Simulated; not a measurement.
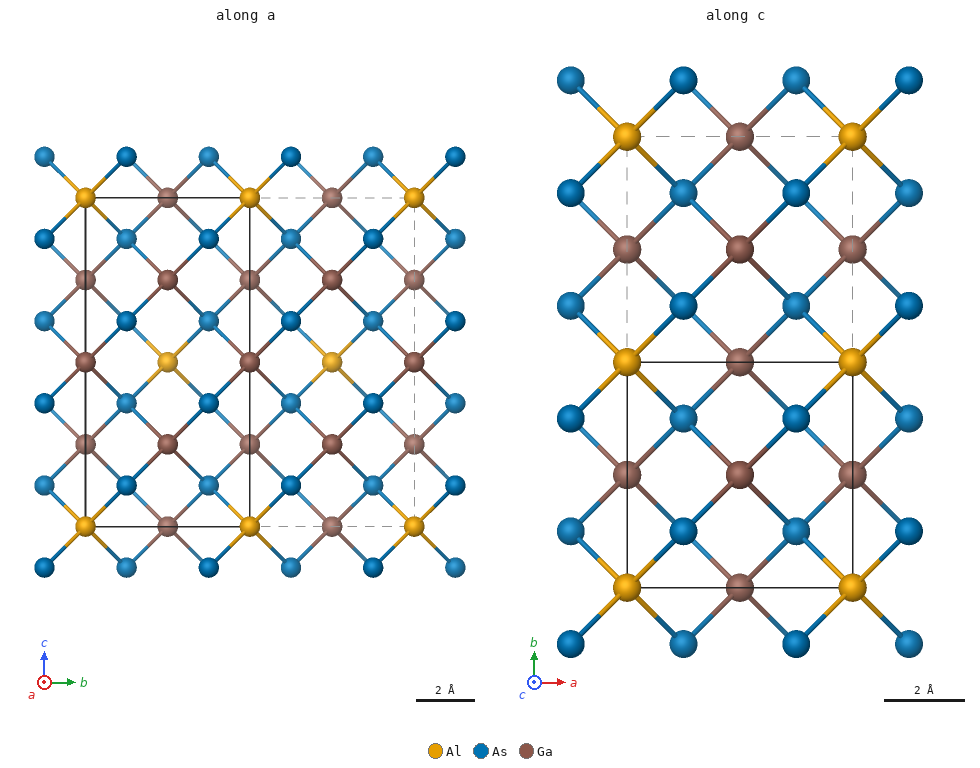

Crystal structure, ball-and-stick style, seen along the a axis and along the c axis. The conventional unit cell (solid box) is repeated to 1×2×1 cells. A few atoms beyond the faces are included.

AlGa$_{3}$As$_{4}$, space group I-42m (No. 121), a = 5.67 Å, b = 5.67 Å, c = 11.34 Å, α = 90.00°, β = 90.00°, γ = 90.00°.

Results below were computed with difference of finished runs, DFT, r2SCAN, plane waves, PAW; the settings were a 500 eV plane-wave basis.

Predict the gap.

A semiconductor at this level, with a gap of 1.34 eV.

Origin of the cell: a structure type filled with these elements by a generator (whether the compound takes this form wasn't checked). Earlier steps of the study, as a rule a relaxation of our own, may have changed the cell and positions, so they can lie some per cent off the listed ones. It went into a calculation with the program.
